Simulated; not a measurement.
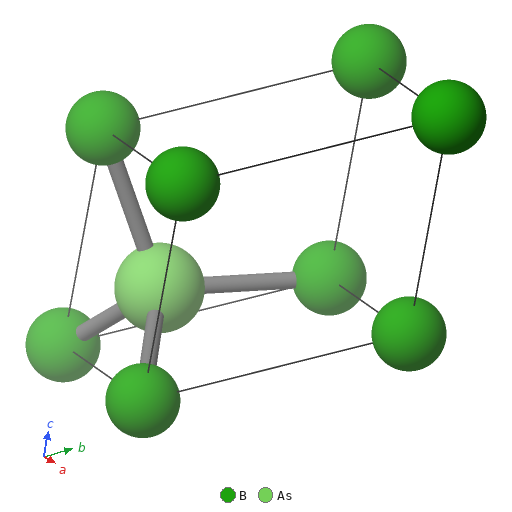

System: BAs, space group F-43m (No. 216) (cell built by us, not taken from a database). The picture shows the cell.

Input file:
```
crystal:
  lattice:
    - [0.0, 2.3842, 2.3842]
    - [2.3842, 0.0, 2.3842]
    - [2.3842, 2.3842, 0.0]
  atoms:
    - { symbol: B, position: [0.0, 0.0, 0.0] }
    - { symbol: As, position: [0.25, 0.25, 0.25] }
basis:
  ecutwfc: 420
kpoints:
  mp_grid: { grid: [10, 10, 10] }
hamiltonian:
  xc: pbesol
scf:
  occupations: { method: fixed }
output:
  forces: true
  stress: true
  eigenvalues: true
  polarization: {}
elastic:
  mode: relaxed_ion
  stencil: two_point
```

Launched with:
```bash
dft run input.yaml --threads 1 --pin off --max-ram 1228MiB --backend cpu --events-out ev --progress --plain --runs-dir out
```

Computed with an electronic-structure code: elastic stress-strain coefficients at zero temperature from small strains of the given cell, Voigt order xx yy zz yz xz xy, Cartesian axes of the cell vectors; plane waves with PAW datasets, Γ-centred k mesh. Level: PBEsol, no spin polarisation.

- wave cutoff: 420 eV
- k mesh: 10×10×10
- occupations: fixed
- ions: relaxed
- strain amplitude: 0.002

What does the calculation give for the stiffness matrix in Voigt order?

All six eigenvalues of the matrix are positive (the least is 150 GPa), so the crystal is mechanically stable. Over all directions E runs from 248 to 332 GPa, a ratio of 1.34. E is 248 GPa along x, y and z alike, and 332 GPa along the body diagonal x + y + z. The Hill averages are K = 140 GPa and G = 129 GPa, Poisson's ratio 0.15; K/G = 1.09.

Stiffness matrix C (GPa), Voigt order:
```json
{"": "xx", "xx": "277.6", "yy": "71.6", "zz": "71.6", "yz": "0.0", "xz": "0.0", "xy": "0.0"}
{"": "yy", "xx": "71.6", "yy": "277.6", "zz": "71.6", "yz": "0.0", "xz": "0.0", "xy": "0.0"}
{"": "zz", "xx": "71.6", "yy": "71.6", "zz": "277.6", "yz": "0.0", "xz": "0.0", "xy": "0.0"}
{"": "yz", "xx": "0.0", "yy": "0.0", "zz": "0.0", "yz": "149.9", "xz": "0.0", "xy": "0.0"}
{"": "xz", "xx": "0.0", "yy": "0.0", "zz": "0.0", "yz": "0.0", "xz": "149.9", "xy": "0.0"}
{"": "xy", "xx": "0.0", "yy": "0.0", "zz": "0.0", "yz": "0.0", "xz": "0.0", "xy": "149.9"}
```

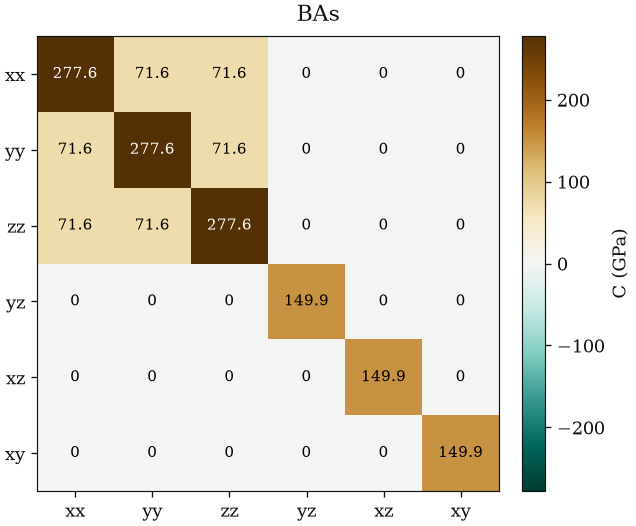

Caveats: a crossing between the sampled k points may be missed.

Time and hardware: the PBEsol elastic-constant run behind this (2 atoms in its input) took 63 s of wall time on one thread of Intel Xeon Platinum 8375C (Ice Lake), with a peak memory of 0.45 GiB. The host was shared, and the program was a development build.
